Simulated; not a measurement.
Si64Ti: several calculations on one system

Part 1: Relaxation

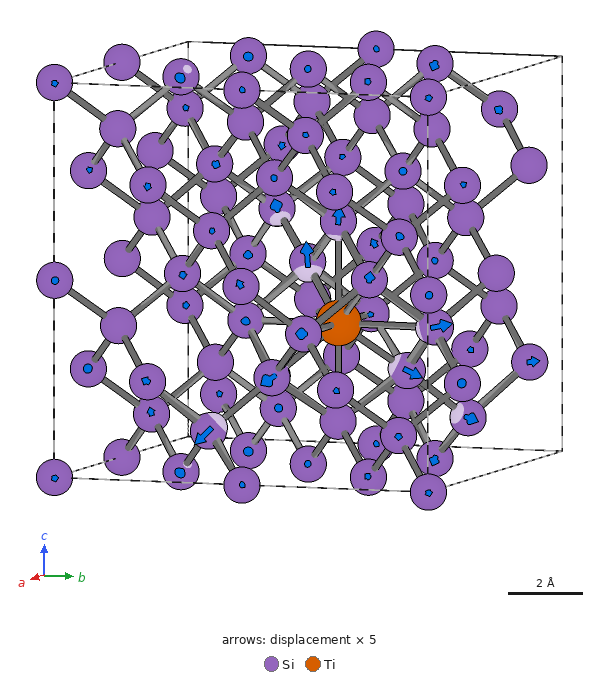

This is a relaxation of a defect cell of composition Si64Ti (cell charge +2). The starting structure is drawn faded, the final one solid; blue arrows show the displacements, magnified 5 times.

A ball-and-stick model of the cell of the calculation (origin shifted), seen slightly off an axis.

Method: DFT, PBEsol, PAW, plane waves. (plane-wave cutoff 420 eV; k-point mesh 1 × 1 × 1; mesh shifted by (0.25, 0.25, 0.25); no spin polarisation; atoms relaxed in a fixed cell; force threshold 0.03 eV/Å; at most 80 steps)

What happened in the run?

Answer. Over 3 geometry steps the energy falls by 1.039 eV per cell of the calculation. Largest force component: 1.8 eV/Å at the start, 0.02 eV/Å at the end. The largest move is that of a Si atom, 0.16 Å along [−2 −1 3]. Largest moves by element: Si 0.16 Å, Ti 0.02 Å. The cell stays as it was. Some distances before and after: Si–Ti 2.341 → 2.482 Å, Si–Ti 2.683 → 2.806 Å, Si–Si 2.307 → 2.427 Å, Si–Ti 2.363 → 2.481 Å. Bond angles that change, for instance: Si–Si–Si 109.6° → 102.6°, Si–Si–Si 108.9° → 114.9°, Si–Si–Si 108.5° → 102.7°. Cost: 35 s on 7 threads of Arm Neoverse-V2, peak memory 1.9 GiB.

Limits of the set-up: the cell is charged, on a uniform background, and energies carry no finite-size correction.

Part 2: Defect

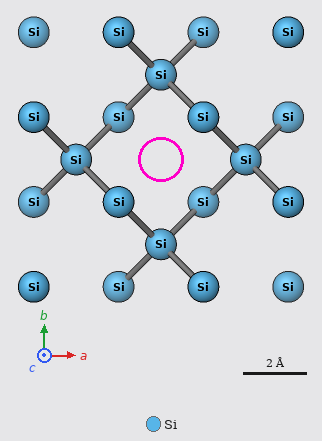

Perfect Si. Style: ball-and-stick. Shown: the atoms within 6.0 Å of one point, in a slice 5.0 Å thick across the line of sight, along the c axis.

Level of theory: DFT, PBEsol, PAW, plane waves. Set-up: plane-wave cutoff 420 eV; k-point mesh 1 × 1 × 1; mesh shifted by (0.25, 0.25, 0.25); no spin polarisation. Fermi-Dirac smearing of 0.01 eV. A uniform background neutralises the charged cell. The axes drawn are those of the host's conventional cell.

An extra titanium atom is put between the host's atoms (an interstitial) at the ringed place, in charge state +2. The supercell has 64 sites, and the atoms are relaxed at the host's cell.

**Predict the relaxed surroundings of the defect.**

The Ti atom starts at a place that has, in the undisturbed host, about 10 Si at 2.35 to 2.72 Å around it and ends with 10 Si at 2.40 to 2.81 Å. Of the host's atoms, a silicon atom moves furthest from its site, by 0.15 Å.

The relaxed defect, seen from the same direction:

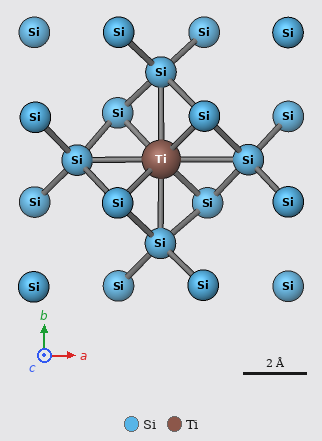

Limits of the set-up: the cell is charged, on a uniform background, and energies carry no finite-size correction.

Part 3: Defect

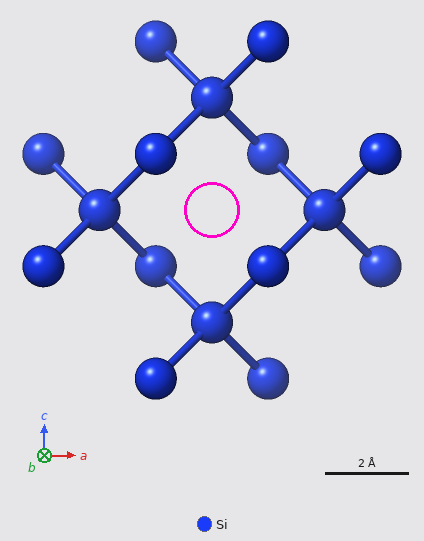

Perfect Si. A ball-and-stick model of the atoms within 4.6 Å of one point, in a slice 5.0 Å thick across the line of sight, seen along the b axis.

Method: DFT, PBEsol, PAW, plane waves. Set-up: plane-wave cutoff 420 eV; k-point mesh 1 × 1 × 1; mesh shifted by (0.25, 0.25, 0.25); no spin polarisation. Fermi-Dirac smearing of 0.01 eV. A uniform background neutralises the charged cell. The axes drawn are those of the host's conventional cell.

An extra titanium atom is put between the host's atoms (an interstitial) at the ringed place, in charge state +4. The supercell has 64 sites, and the atoms are relaxed at the host's cell.

### Predict the relaxed surroundings of the defect.

The Ti atom starts at a place that has, in the undisturbed host, about 10 Si at 2.35 to 2.72 Å around it and ends with 10 Si at 2.46 to 2.77 Å. Of the host's atoms, a silicon atom moves furthest from its site, by 0.15 Å.

The relaxed defect, seen from the same direction:

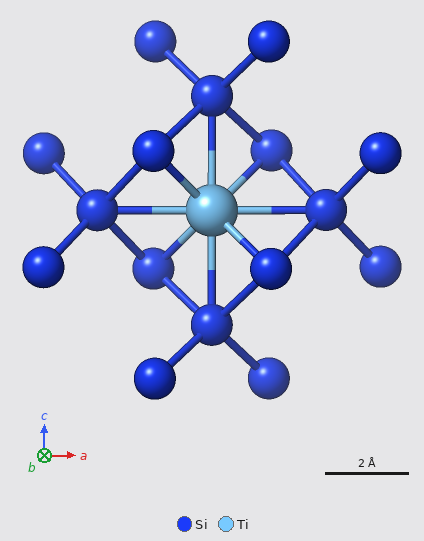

Limits of the set-up: the cell is charged, on a uniform background, and energies carry no finite-size correction.
